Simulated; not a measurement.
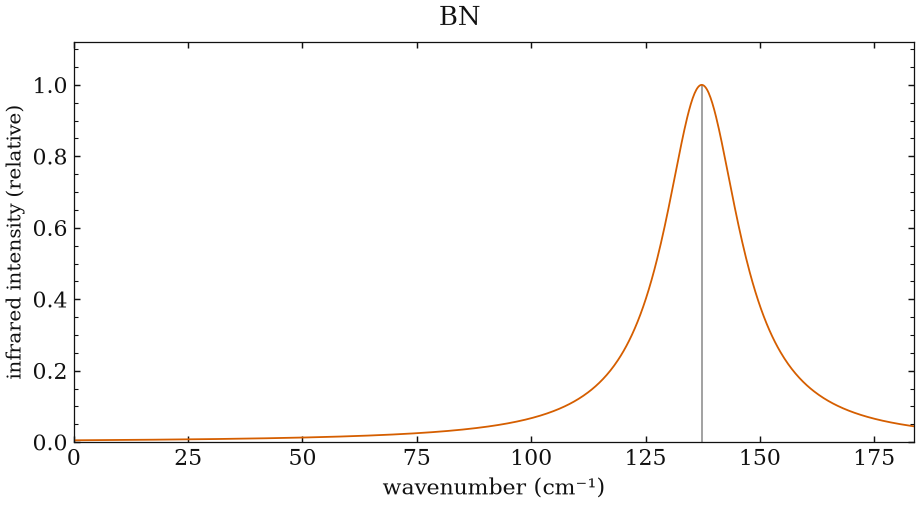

Figure. Infrared spectrum of the zone-centre phonons for BN, space group P6_3/mmc (No. 194) (cell built by us, not taken from a database). Lines are broadened by Lorentzians of 20 cm⁻¹ full width; the spectrum is scaled to its strongest line. These are zero-field (TO) frequencies; inactive modes don't show. Modes with imaginary frequency are left out of the spectrum.

Three modes are imaginary, the softest at 736.0i cm⁻¹, so the structure is dynamically unstable. The strongest infrared line is at 137.3 cm⁻¹, the only infrared-active level among the modes of real frequency.

How it was computed, with an electronic-structure code: perturbation theory at the zone centre of a relaxed insulator, optical modes (intensities summed over a level), dielectric tensors and Born charges, a negative frequency is imaginary, spin-unpolarised plane waves. Level: PBEsol.

periodic directions 3; potentials PAW; wave cutoff 420 eV; k mesh 9×9×6.

Structure:
```
CELL_PARAMETERS angstrom
2.48327 0.00000 0.00000
-1.24163 2.15057 0.00000
0.00000 0.00000 4.00411
ATOMIC_POSITIONS crystal
B 0.00000 0.00000 0.00000
B 0.00000 0.00000 0.50000
N 0.33333 0.66667 0.25000
N 0.66667 0.33333 0.75000
```

Limits of the calculation: response not fully shown to be converged on the k mesh.

Input of the run:
```
crystal:
  lattice:
    - [2.4832689849, 0.0, 0.0]
    - [-1.2416344925, 2.1505740254, 0.0]
    - [0.0, 0.0, 4.0041088998]
  atoms:
    - { symbol: B, position: [0.0, 0.0, 0.0] }
    - { symbol: B, position: [0.0, 0.0, 0.5] }
    - { symbol: "N", position: [0.3333333333, 0.6666666667, 0.25] }
    - { symbol: "N", position: [0.6666666667, 0.3333333333, 0.75] }
kpoints:
  mp_grid: { grid: [9, 9, 6] }
hamiltonian:
  xc: pbesol
scf:
  occupations: { method: fixed }
phonons:
  method: dfpt
  dielectric: true
  qpoints: [[0, 0, 0]]
  rigid_motions: translations
```

Launched with:
```bash
dft run input.yaml --threads 2 --pin off --max-ram 2211MiB --backend cpu --events-out ev --progress --plain --runs-dir out
```

Timing: the PBEsol phonon run behind this took 26 s of wall time on 2 threads of Arm Neoverse V2. The host was shared, and the program was a development build.
